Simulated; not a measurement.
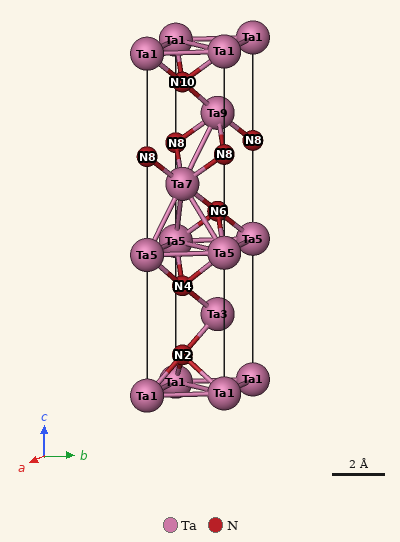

Figure 1. The structure as given in the input (ball-and-stick view of the cell of the calculation, seen slightly off an axis; atoms are numbered from 1 in the order of the input).

## Two runs on TaN

System: TaN (10 atoms in the cell).
Method of run 1: DFT PBE, scalar-relativistic, plane waves, PAW, no spin polarisation.

The structure was built on a prototype by a generator; it need not be a known phase. Text and figures count atoms from 1; the logs count them from 0 in places.

## The input, run 1
```yaml
crystal:
  lattice:
    - [3.0310590305, 0.0, 0.0]
    - [-1.5155295152, 2.6249741208, 0.0]
    - [0.0, 0.0, 13.5499121737]
  atoms:
    - { symbol: Ta, position: [0.0, 0.0, -0.0033778071] }
    - { symbol: "N", position: [0.6666666667, 0.3333333333, 0.1] }
    - { symbol: Ta, position: [0.3333333333, 0.6666666667, 0.2033778071] }
    - { symbol: "N", position: [0.6666666667, 0.3333333333, 0.3020485889] }
    - { symbol: Ta, position: [0.0, 0.0, 0.4079371753] }
    - { symbol: "N", position: [0.3333333333, 0.6666666667, 0.5045362818] }
    - { symbol: Ta, position: [0.6666666667, 0.3333333333, 0.6] }
    - { symbol: "N", position: [0.0, 0.0, 0.6954637182] }
    - { symbol: Ta, position: [0.3333333333, 0.6666666667, 0.7920628247] }
    - { symbol: "N", position: [0.6666666667, 0.3333333333, 0.8979514111] }
basis:
  ecutwfc: 420
kpoints:
  mp_grid: { grid: [21, 21, 8] }
hamiltonian:
  xc: pbe
scf:
  occupations: { method: gaussian, width: 0.1 }
output:
  forces: true
  stress: true
  eigenvalues: true
```

Launched with:
```bash
dft run input.yaml --threads 1 --pin off --max-ram 2560MiB --backend cpu --events-out ev --progress --plain --runs-dir out
```

Hardware: 1 thread of Arm Neoverse V2, 24 GiB of memory available, shared host.

## Output, shortened to warnings, some set-up lines, iterations and results (run 1)
```
Basis set: ecut = 420 eV, 2085 PW (Γ), exchange–correlation on 48×48×192 points (8 copies of the dense FFT grid, shifted against one another)
Symmetry: 12 space group operations
k-points: 351 of 3528
Initial density: superposition of atomic densities (neutral atoms: chi_scale 0, normalization atom), corrected by the library's trained network
[...]
SCF iter   1: F=—  HF=-51590.185007 eV  |F-HF|=—  |Δ(HF+E_count)|=         —  Δρ=7.10e-3  dr2=1.22e-1  ethr=1.77e-3  ⟨swp⟩=5.3  Hψ=74006  notcnv=0
SCF iter   2: F=—  HF=-51590.177328 eV  |F-HF|=—  |Δ(HF+E_count)|=   7.68e-3  Δρ=4.32e-3  dr2=7.73e-2  ethr=1.36e-4  ⟨swp⟩=1.0  Hψ=22474  notcnv=0
SCF iter   3: F=—  HF=-51590.169540 eV  |F-HF|=—  |Δ(HF+E_count)|=   7.79e-3  Δρ=9.12e-4  dr2=1.19e-2  ethr=8.59e-5  ⟨swp⟩=2.0  Hψ=20251  notcnv=0
SCF iter   4: F=—  HF=-51590.168853 eV  |F-HF|=—  |Δ(HF+E_count)|=   6.87e-4  Δρ=5.15e-4  dr2=1.13e-3  ethr=1.32e-5  ⟨swp⟩=1.8  Hψ=19676  notcnv=0
SCF iter   5: F=—  HF=-51590.168803 eV  |F-HF|=—  |Δ(HF+E_count)|=   5.03e-5  Δρ=1.36e-4  dr2=6.55e-5  ethr=1.25e-6  ⟨swp⟩=2.0  Hψ=22835  notcnv=0
SCF iter   6: F=—  HF=-51590.168790 eV  |F-HF|=—  |Δ(HF+E_count)|=   1.27e-5  Δρ=4.23e-5  dr2=1.91e-6  ethr=7.28e-8  ⟨swp⟩=1.9  Hψ=22642  notcnv=0  defer=93
SCF iter   7: F=—  HF=-51590.168790 eV  |F-HF|=—  |Δ(HF+E_count)|=   1.68e-7  Δρ=9.31e-6  dr2=1.07e-7  ethr=2.13e-9  ⟨swp⟩=2.0  Hψ=26398  notcnv=0  defer=94
SCF iter   8: F=-51590.168790 eV  HF=-51590.168790 eV  |F-HF|=7.23e-9  |Δ(HF+E_count)|=  6.11e-10  Δρ=2.63e-6  dr2=9.96e-9  ethr=1.11e-10  ⟨swp⟩=10.4  Hψ=77078  notcnv=0
SCF 1 converged in 8 iterations: F = -51590.168790 eV  dr2 = 9.96e-9
SCF converged after 8 iterations
Free energy (F): -51590.168790 eV
Harris-Foulkes:  -51590.168790 eV  (|F-HF|=7.23e-9)
Internal energy: -51590.153967 eV  (E = F + TS)
E sigma→0 (E₀):  -51590.161379 eV
Entropy (-TS):   -0.014823 eV (-1.482 meV/atom)
Fermi energy:    21.231980 eV
--- Per-component energies (eV) ---
  E_band       = -250.074690
  E_kinetic    = 2501.239589
  E_local      = -3019.285916  (includes V_loc(G=0)·N_el)
  E_nonlocal   = 298.857258
  E_hartree    = 1022.140979
  E_xc         = -1399.758284
  E_vxc        = -1412.037470  (∫ρ·V_xc dr)
  E_paw        = -42621.172857  (= ΣΔE_a)
  E_vpaw       = -663.131271  (= ΣTr[D̂ρ^β])
  E_aug_tail   = 0.001211  (compensation charges beyond the density's cutoff)
  E_ewald      = -8372.175948
  E_smearing   = -0.014823  (= −TS)
  E_closure    = 0.000000  (closes the sum)
  Σ components = -51590.168790   (vs F -51590.168790, Δ=0.00e0)
--- Forces (eV/Å), atoms counted from 1 ---
  atom   1  Ta     0.00000000     0.00000000     0.02544520
  atom   2  N     -0.00000000     0.00000000     0.00000000
  atom   3  Ta    -0.00000000    -0.00000000    -0.02544520
  atom   4  N     -0.00000000    -0.00000000     0.05195597
  atom   5  Ta    -0.00000000     0.00000000    -0.01576690
  atom   6  N      0.00000000     0.00000000    -0.02177089
  atom   7  Ta     0.00000000     0.00000000     0.00000000
  atom   8  N     -0.00000000     0.00000000     0.02177089
  atom   9  Ta     0.00000000    -0.00000000     0.01576690
  atom  10  N      0.00000000     0.00000000    -0.05195597
  max |Σ_I F_I| component: 9.25e-18 eV/Å
--- Stress (GPa, compression-positive) ---
        0.012832      -0.000000      -0.000000
       -0.000000       0.012832      -0.000000
       -0.000000      -0.000000      -0.076376
  P = ⅓ Tr σ = -0.0169 GPa (-0.169 kbar)
```

For run 2 the input was changed thus:
```diff
-  ecutwfc: 420
+  ecutwfc: "400 eV"
-  mp_grid: { grid: [21, 21, 8] }
+  mp_grid: { grid: [14, 14, 5] }
+  eigensolver: { kind: davidson }
```

What does this change do to the results?

The free energy of run 2 is 2.9 meV per atom higher, the joint effect of these numerical settings. The number of SCF iterations is the same. The irreducible k-points go from 351 to 104. The plane waves at Γ go from 2085 to 1905. On the same kind of shared host run 2 took about 0.45 times as long.

## Output, shortened to warnings, some set-up lines, iterations and results (run 2)
```
Warning: basis.ecutwfc = 400 eV is below the records' recommended 420 eV, and the density's cutoff is lower with it unless basis.ecutrho_ratio is high enough to keep the records' density cutoff: compare with a run at a higher cutoff
Basis set: ecut = 400 eV, 1905 PW (Γ), exchange–correlation on 40×40×180 points (8 copies of the dense FFT grid, shifted against one another)
Symmetry: 12 space group operations
k-points: 104 of 980
Initial density: superposition of atomic densities (neutral atoms: chi_scale 0, normalization atom), corrected by the library's trained network
[...]
SCF iter   1: F=—  HF=-51590.152339 eV  |F-HF|=—  |Δ(HF+E_count)|=         —  Δρ=7.12e-3  dr2=1.12e-1  ethr=1.77e-3  ⟨swp⟩=5.1  Hψ=22887  notcnv=0
SCF iter   2: F=—  HF=-51590.147631 eV  |F-HF|=—  |Δ(HF+E_count)|=   4.71e-3  Δρ=4.42e-3  dr2=7.23e-2  ethr=1.24e-4  ⟨swp⟩=2.0  Hψ=10470  notcnv=0
SCF iter   3: F=—  HF=-51590.140350 eV  |F-HF|=—  |Δ(HF+E_count)|=   7.28e-3  Δρ=1.33e-3  dr2=1.04e-2  ethr=8.04e-5  ⟨swp⟩=3.5  Hψ=11582  notcnv=0  defer=5
SCF iter   4: F=—  HF=-51590.140254 eV  |F-HF|=—  |Δ(HF+E_count)|=   9.62e-5  Δρ=1.07e-3  dr2=2.17e-3  ethr=1.15e-5  ⟨swp⟩=3.3  Hψ=11901  notcnv=0
SCF iter   5: F=—  HF=-51590.139989 eV  |F-HF|=—  |Δ(HF+E_count)|=   2.64e-4  Δρ=3.55e-4  dr2=3.13e-4  ethr=2.41e-6  ⟨swp⟩=3.4  Hψ=11371  notcnv=0  defer=5
SCF iter   6: F=—  HF=-51590.139975 eV  |F-HF|=—  |Δ(HF+E_count)|=   1.42e-5  Δρ=1.45e-4  dr2=2.68e-5  ethr=3.01e-8  ⟨swp⟩=2.8  Hψ=23642  notcnv=0  defer=2
SCF iter   7: F=—  HF=-51590.139960 eV  |F-HF|=—  |Δ(HF+E_count)|=   1.44e-5  Δρ=1.92e-5  dr2=5.13e-7  ethr=2.98e-8  ⟨swp⟩=4.0  Hψ=12135  notcnv=0  defer=2
SCF iter   8: F=-51590.139960 eV  HF=-51590.139960 eV  |F-HF|=7.28e-9  |Δ(HF+E_count)|=   3.97e-8  Δρ=4.28e-6  dr2=1.80e-8  ethr=5.70e-10  ⟨swp⟩=4.5  Hψ=13606  notcnv=0  …
SCF 1 converged in 8 iterations: F = -51590.139960 eV  dr2 = 1.80e-8
  Residual-converged pass: ⟨swp⟩=3.7  Hψ=13993  notcnv=0  max |occ|·‖R‖ = 6.6e-6 eV (tolerance 6.7e-6 eV)  dr2=1.85e-8  dr2_onsite=4.45e-10  max |Δocc| = 1.7e-8
SCF converged after 8 iterations
Free energy (F): -51590.139960 eV
Harris-Foulkes:  -51590.139960 eV  (|F-HF|=7.28e-9)
Internal energy: -51590.127460 eV  (E = F + TS)
E sigma→0 (E₀):  -51590.133710 eV
Entropy (-TS):   -0.012500 eV (-1.250 meV/atom)
Fermi energy:    21.221800 eV
--- Per-component energies (eV) ---
  E_band       = -250.007877
  E_kinetic    = 2501.699350
  E_local      = -3019.394180  (includes V_loc(G=0)·N_el)
  E_nonlocal   = 298.443274
  E_hartree    = 1022.221317
  E_xc         = -1399.892837
  E_vxc        = -1412.207641  (∫ρ·V_xc dr)
  E_paw        = -42621.030080  (= ΣΔE_a)
  E_vpaw       = -662.991560  (= ΣTr[D̂ρ^β])
  E_aug_tail   = 0.001645  (compensation charges beyond the density's cutoff)
  E_ewald      = -8372.175948
  E_smearing   = -0.012500  (= −TS)
  E_closure    = -0.000000  (closes the sum)
  Σ components = -51590.139960   (vs F -51590.139960, Δ=0.00e0)
--- Forces (eV/Å), atoms counted from 1 ---
  atom   1  Ta     0.00000000    -0.00000000     0.02541372
  atom   2  N     -0.00000000    -0.00000000     0.00000000
  atom   3  Ta    -0.00000000     0.00000000    -0.02541372
  atom   4  N     -0.00000000     0.00000000     0.06035536
  atom   5  Ta    -0.00000000     0.00000000    -0.04834973
  atom   6  N      0.00000000     0.00000000    -0.02488832
  atom   7  Ta     0.00000000    -0.00000000     0.00000000
  atom   8  N     -0.00000000     0.00000000     0.02488832
  atom   9  Ta     0.00000000    -0.00000000     0.04834973
  atom  10  N      0.00000000     0.00000000    -0.06035536
  max |Σ_I F_I| component: 2.89e-17 eV/Å
--- Stress (GPa, compression-positive) ---
       -0.097888      -0.000000      -0.000000
       -0.000000      -0.097888      -0.000000
       -0.000000      -0.000000       0.156426
  P = ⅓ Tr σ = -0.0131 GPa (-0.131 kbar)
```

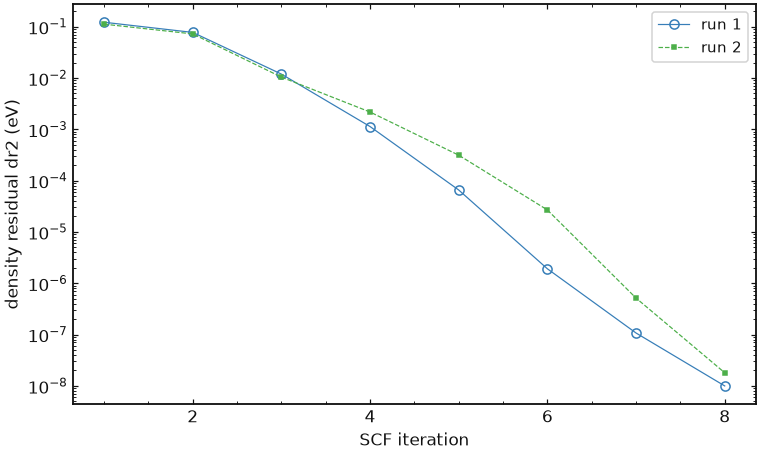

Figure 2. Convergence of the two runs: density residual dr2 against the SCF iteration. Run 1 takes 8 iterations in all, and run 2 takes 8.

## The two runs side by side

| quantity | run 1 | run 2 |
| --- | --- | --- |
| outcome | converged | converged |
| free energy per atom (eV) | −5159.0169 | −5159.0140 |
| energy per atom, smearing taken to zero (eV) | −5159.0161 | −5159.0134 |
| gap on the mesh (eV) | 0.00 | 0.00 |
| pressure (GPa) | −0.02 | −0.01 |
| largest force (eV/Å) | 0.052 | 0.060 |
| SCF iterations | 8 | 8 |
| irreducible k-points | 351 | 104 |
| plane waves at Γ | 2085 | 1905 |
| wall time (shared host) | 88 s | 40 s |

For both runs: Spin–orbit coupling is left out, which matters for Ta. For run 2: These settings are looser than, or depart from, a standard set-up, so the numbers are not reference values for this system. Warnings: the cutoff is below the recommended one.
